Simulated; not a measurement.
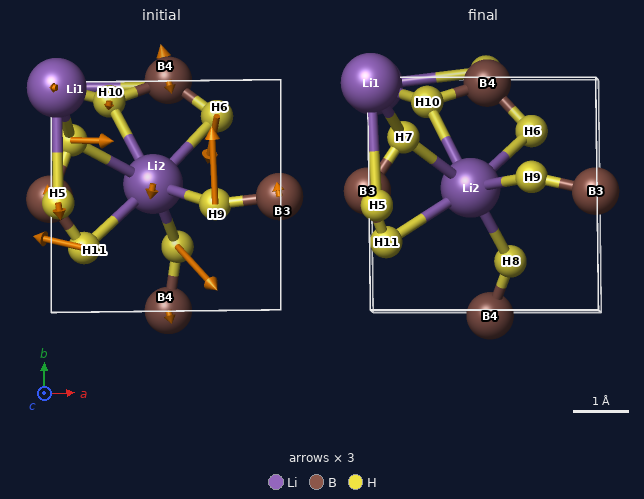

The structure of solid LiBH4 (a generated structure, set up in P1) before (left) and after (right) a relaxation, at one scale. The orange arrows give the displacements (the part carried along by the change of the cell is left out), 3 times their true length.

Style: ball-and-stick. Shown: the cell of the calculation, along the c axis.

These are results of DFT PBE, scalar-relativistic, plane waves, PAW, not measurements.

Input
```yaml
crystal:
  lattice:
    - [4.2453093177, -0.0090592447, -0.0092955937]
    - [0.0652594449, 4.2552567412, -0.0061230611]
    - [0.2267914175, 0.2324391301, 5.7831896867]
  atoms:
    - { symbol: Li, position: [0.0241098935, 0.9760372224, 0.9996548368] }
    - { symbol: Li, position: [0.4441398638, 0.5531636805, 0.4996038986] }
    - { symbol: B, position: [0.9946118037, 0.4919948447, 0.7733700806] }
    - { symbol: B, position: [0.5105664334, 0.0029451139, 0.2267096545] }
    - { symbol: H, position: [0.0309804467, 0.4749652738, 0.982738988] }
    - { symbol: H, position: [0.7222978028, 0.8447453213, 0.3131394971] }
    - { symbol: H, position: [0.0883131254, 0.7472487119, 0.6946993485] }
    - { symbol: H, position: [0.5504638647, 0.2793178611, 0.2628669525] }
    - { symbol: H, position: [0.7146265659, 0.4626619941, 0.7419968955] }
    - { symbol: H, position: [0.253572687, 0.9146098688, 0.3063613463] }
    - { symbol: H, position: [0.14375964, 0.2785390346, 0.682240774] }
    - { symbol: H, position: [0.5225578732, 0.9737710728, 0.0166177276] }
basis:
  ecutwfc: 420
kpoints:
  mp_grid: { grid: [6, 6, 4] }
hamiltonian:
  xc: pbe
scf:
  occupations: { method: fixed }
output:
  forces: true
  stress: true
  eigenvalues: true
relax:
  adjacent_minimum: "off"
  f_tol: 0.001
  max_steps: 60
  cell: { stress_tol: 0.01 }
```

Launched with:
```bash
dft run input.yaml --threads 1 --pin off --max-ram 2560MiB --backend cpu --events-out ev --progress --plain --runs-dir out
```

### Summarise the run.

The run was cut off at its time limit before the relaxation converged, so the last structure is only a point on the way. The largest moves relative to the cell, 0.49 Å, are those of H8 and H9. H9 goes along +b. Largest moves by element: H 0.49 Å, Li 0.10 Å, B 0.09 Å. The drawn cell changes as follows: a 4.245 → 4.216 Å (−0.7 %), b 4.256 → 4.304 Å (+1.1 %), c 5.792 → 5.766 Å (−0.5 %), α 87.7° → 86.9°, β 87.9° → 88.9°, γ 89.2° → 90.6°; the volume changes by −0.1 %. Among the contacts that change: Li1–H5 2.138 → 2.276 Å, Li1–H5 (another image) 2.122 → 2.035 Å, Li1–H6 2.240 → 2.159 Å, Li2–H7 2.039 → 1.999 Å. Bond angles that change, for instance: H9–Li2–H11 84.5° → 100.9°, H6–Li2–H11 176.5° → 163.1°, Li2–H9–B3 136.1° → 130.8°. The space group stays P1 (No. 1). After 31 accepted moves (35 points after the start) the energy has fallen by 0.2 meV per atom. The largest force component goes from 0.0031 to 0.0011 eV/Å. Pressure: −0.01 GPa at the start and 0.00 GPa at the end. The line search rejected the trial steps at points 8, 11, 12, 18 of the run, counted from 0. Cost: 10 min on 1 thread of Arm Neoverse V1 (shared host), peak memory 0.42 GiB.
